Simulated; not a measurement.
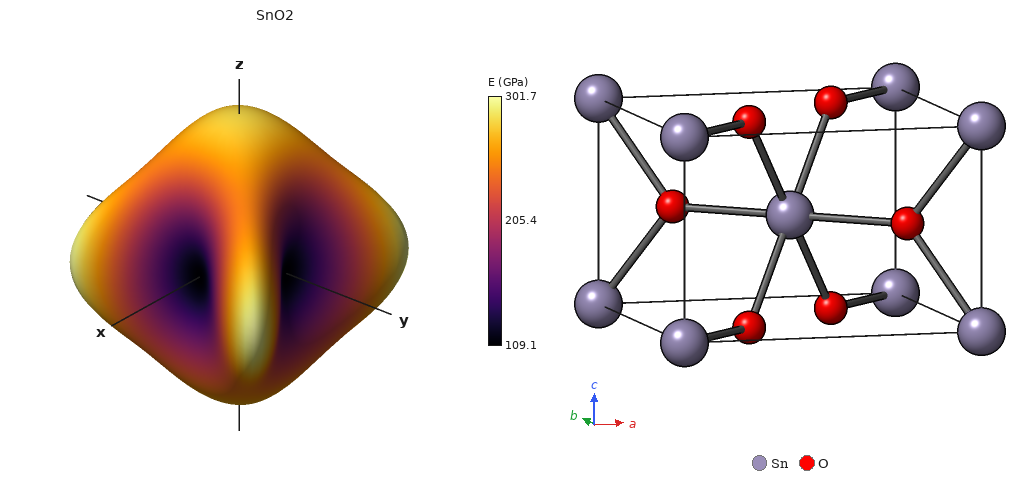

**Figure.** Young's modulus as a surface whose radius and colour give its value in each direction for SnO₂, space group P4_2/mnm (No. 136) (cell built by us, not taken from a database). The cell is drawn beside the plot.

Over all directions E runs from 109 to 302 GPa, a ratio of 2.8, a strong anisotropy. E is 109 GPa along x, 109 GPa along y and 283 GPa along z, and 255 GPa along the body diagonal x + y + z. The Hill averages are K = 172 GPa and G = 84 GPa, Poisson's ratio 0.29; K/G = 2.04.

Calculation: plane-wave density functional theory, PAW datasets, Gaussian smearing 0.05 eV: elastic constants from the stress of strained cells with relaxed atoms, Voigt order in the Cartesian frame of the cell vectors, engineering shear strains. Level: PBE, no spin polarisation.

- PAW set: soft_2
- wave cutoff: 420 eV
- k mesh: 6×6×10
- symmetry use: detected

Starting cell:
```yaml
crystal:
  lattice:
    - [4.82757, 0.00000, 0.00000]
    - [0.00000, 4.82757, 0.00000]
    - [0.00000, 0.00000, 3.23810]
  atoms:
    - { symbol: Sn, position: [0.00000, 0.00000, 0.00000] }
    - { symbol: Sn, position: [0.50000, 0.50000, 0.50000] }
    - { symbol: O, position: [0.30658, 0.30658, 0.00000] }
    - { symbol: O, position: [0.80658, 0.19342, 0.50000] }
    - { symbol: O, position: [0.19342, 0.80658, 0.50000] }
    - { symbol: O, position: [0.69342, 0.69342, 0.00000] }
```

The PBE elastic-constant run behind this (6 atoms in its input) took 96 s of wall time on 4 threads of Arm Neoverse V2, with a peak memory of 0.58 GiB. The command was `dft run input.yaml --threads 4 --pin off --max-ram 7168MiB --backend cpu --events-out ev --progress --plain --runs-dir out`. The host was shared with other jobs. The program was a development build.
